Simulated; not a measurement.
```yaml
crystal:
  lattice:
    - [8.30616, 0.00000, -0.00613]
    - [0.00000, 4.48086, 0.00000]
    - [-3.10320, 0.00000, 5.58350]
  atoms:
    - { symbol: P, position: [0.29519, 0.50990, 0.38550] }
    - { symbol: P, position: [0.79519, 0.00990, 0.38550] }
    - { symbol: P, position: [0.20481, 0.00990, 0.61450] }
    - { symbol: P, position: [0.70481, 0.50990, 0.61450] }
    - { symbol: O, position: [0.21878, 0.37188, 0.15083] }
    - { symbol: O, position: [0.71878, 0.87188, 0.15083] }
    - { symbol: O, position: [0.28122, 0.87188, 0.84917] }
    - { symbol: O, position: [0.78122, 0.37188, 0.84917] }
    - { symbol: O, position: [0.00000, 0.14822, 0.50000] }
    - { symbol: O, position: [0.50000, 0.64822, 0.50000] }
    - { symbol: O, position: [0.18321, 0.79425, 0.39843] }
    - { symbol: O, position: [0.68321, 0.29425, 0.39843] }
    - { symbol: O, position: [0.31679, 0.29425, 0.60157] }
    - { symbol: O, position: [0.81679, 0.79425, 0.60157] }
```

Space group C2; a structure generated by program, which may or may not match a known phase; not relaxed (largest force 0.8 eV/Å); computed pressure about −6 GPa in this cell.

Method: DFT LDA, scalar-relativistic, plane waves, PAW.

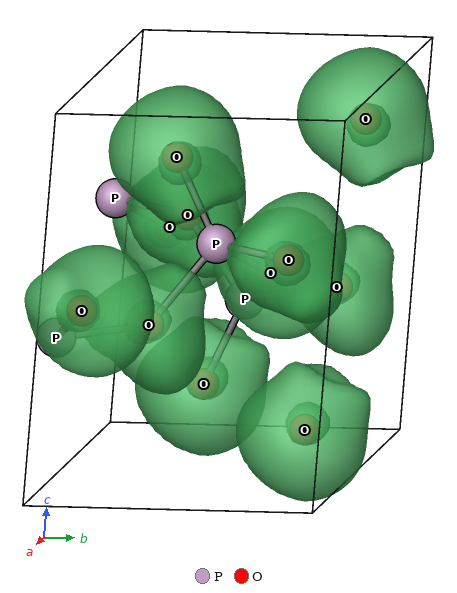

P₂O₅. Isosurface of the electron localisation function at 0.65 (green), seen at an oblique angle. Only the valence region is drawn (cores and ρ < 0.01 e/Å³ removed). Sticks mark near contacts.

Q: What do the ELF domains correspond to?

A: The ELF exceeds this value in ten regions on O in which the atom's valence shell and bonds are merged, counted in one cell of 14 atoms. Any copies at cell faces, edges or corners count once.

Values along the shortest contacts:
P–O (1.45 Å): the ELF peaks at about 0.80 between the atoms, as expected for a shared but strongly polarised pair. P–O (1.60 Å): the ELF peaks at about 0.85 between the atoms; a polar covalent bond.

Timing: the LDA single point behind this (7 atoms in its input) needed 2.8 min (wall time) on one thread of Arm Neoverse V1, with a peak memory of 0.52 GiB. Launch command: `dft run input.yaml --threads 1 --pin off --max-ram 2560MiB --backend cpu --events-out ev --progress --plain --runs-dir out`. The host was shared, so the time is rough. The program was a development build.
